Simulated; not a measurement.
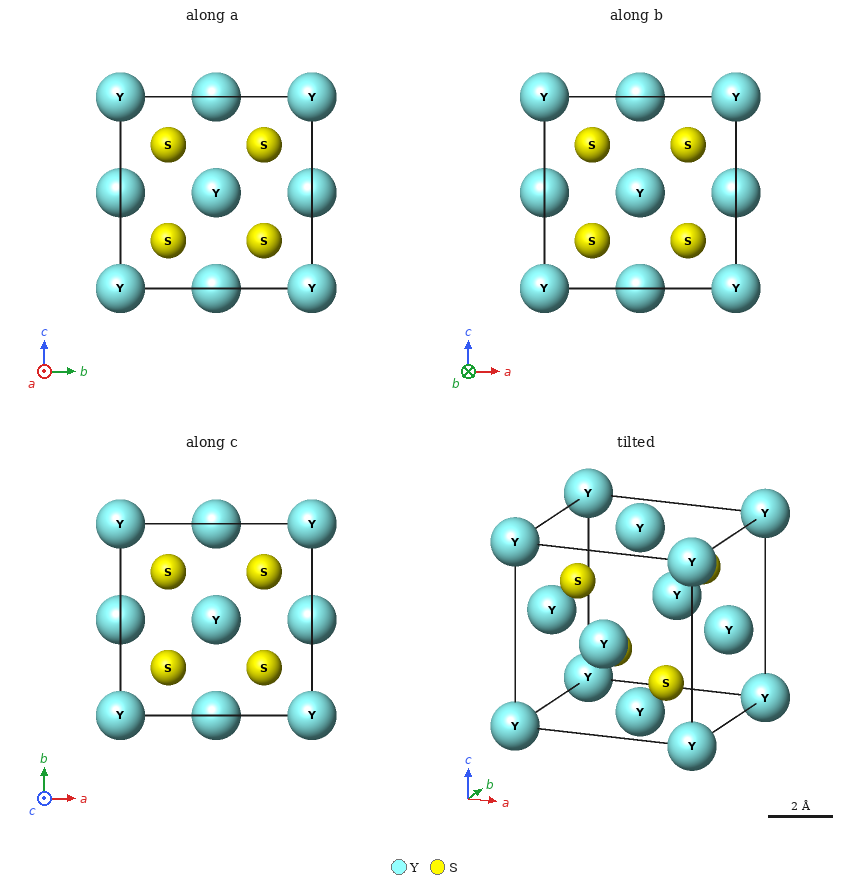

View along the a axis, along the b axis, along the c axis and slightly off an axis, drawn as a spheres-only model. The edges of the conventional unit cell are marked.

Lattice parameters: a = 6.0708 Å, b = 6.0708 Å, c = 6.0708 Å, α = 90.000°, β = 90.000°, γ = 90.000°.

> Give the atomic positions as a CIF in P1 with every atom of the cell.

```cif
data_structure
_symmetry_space_group_name_H-M 'P 1'
_symmetry_Int_Tables_number 1
_cell_length_a 6.0708
_cell_length_b 6.0708
_cell_length_c 6.0708
_cell_angle_alpha 90.000
_cell_angle_beta 90.000
_cell_angle_gamma 90.000
_cell_volume 223.74
loop_
_atom_site_label
_atom_site_type_symbol
_atom_site_fract_x
_atom_site_fract_y
_atom_site_fract_z
_atom_site_occupancy
Y1 Y 0.0000 0.0000 0.0000 1
S1 S 0.2500 0.2500 0.7500 1
Y2 Y 0.0000 0.5000 0.5000 1
S2 S 0.2500 0.7500 0.2500 1
Y3 Y 0.5000 0.0000 0.5000 1
S3 S 0.7500 0.2500 0.2500 1
Y4 Y 0.5000 0.5000 0.0000 1
S4 S 0.7500 0.7500 0.7500 1
```

It goes back to a structure type filled with these elements by a generator (whether the compound takes this form wasn't checked). The cell was then strained or its atoms displaced on purpose. It went into a calculation with the program.

The r2SCAN single point behind this (2 atoms in its input) took 4.1 s of wall time on 2 threads of Arm Neoverse V2, with a peak memory of 0.48 GiB. The command was `dft run input.yaml --threads 2 --pin off --max-ram 2662MiB --backend cpu --events-out ev --progress --plain --runs-dir out`. The host was shared with other jobs. The program was a development build.
